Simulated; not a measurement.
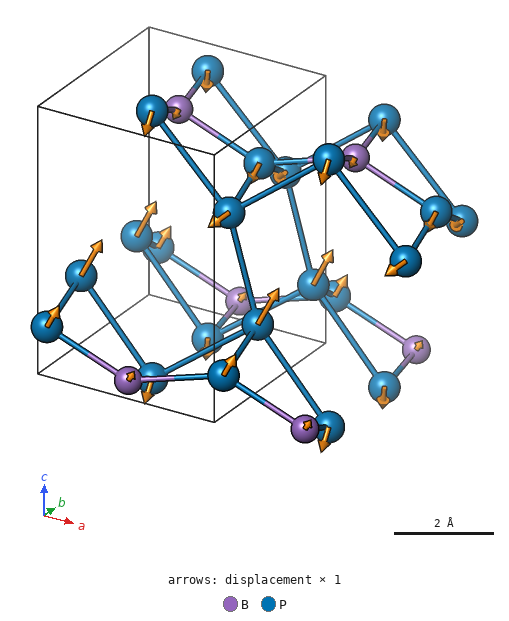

This is a relaxation of a crystal of BP4 (a generated structure, set up in Pm) (coarse preliminary run). The starting structure is drawn; orange arrows show the displacements (the part carried along by the change of the cell is left out), at their true length.

A ball-and-stick model of the cell of the calculation, repeated 2 × 1 × 1 with one cell outlined, seen slightly off an axis.

Level of theory: DFT PBE, scalar-relativistic, plane waves, PAW. Settings: plane-wave cutoff 420 eV; k-point mesh 6 × 2 × 4; occupations gaussian; smearing width 0.1 eV; no spin polarisation; cell and atoms relaxed; force threshold 0.04 eV/Å; at most 70 steps.

Q: Atoms of which element are displaced furthest, and by how much?

A: Phosphorus: up to 0.89 Å, against 0.27 Å for boron.

Q: What happened in the run?

A: The largest moves relative to the cell, 0.89 Å, are those of P atoms. Largest moves by element: P 0.89 Å, B 0.27 Å. The drawn cell changes as follows: a 3.791 → 3.263 Å (−13.9 %), b 8.302 → 7.078 Å (−14.7 %), c 5.517 → 7.241 Å (+31.3 %), β 102.1° → 103.0°; the volume changes by −4.0 %. Among the contacts that change: P–P 4.098 → 2.665 Å, P–P 2.521 → 3.943 Å, P–P 2.537 → 3.939 Å, P–P 3.447 → 2.306 Å. New near contacts form, among them: P–P (3.45 → 2.31 Å). Bond angles that change, for instance: P–B–P 159.2° → 101.7°, P–B–P 142.7° → 111.3°, B–P–B 142.7° → 111.3°. The space group, which depends on the tolerance, stays Pm (No. 6). The energy falls by 251 meV per atom in 20 accepted moves (23 points after the start). Largest force component: 0.48 eV/Å at the start, 0.015 eV/Å at the end. The pressure goes from −0.28 to 0.07 GPa. The line search rejected the trial step at point 15 of the run, counted from 0. At 2 points the geometry stayed and the basis and grid were re-selected for the new cell (energy shift of 17.1 meV per atom at most each time). Cost: 6.7 min on 1 thread of Arm Neoverse V2, with other jobs on the host, peak memory 0.43 GiB.

Limits of the set-up: the k-point mesh may be coarse for a cell with partly filled bands.
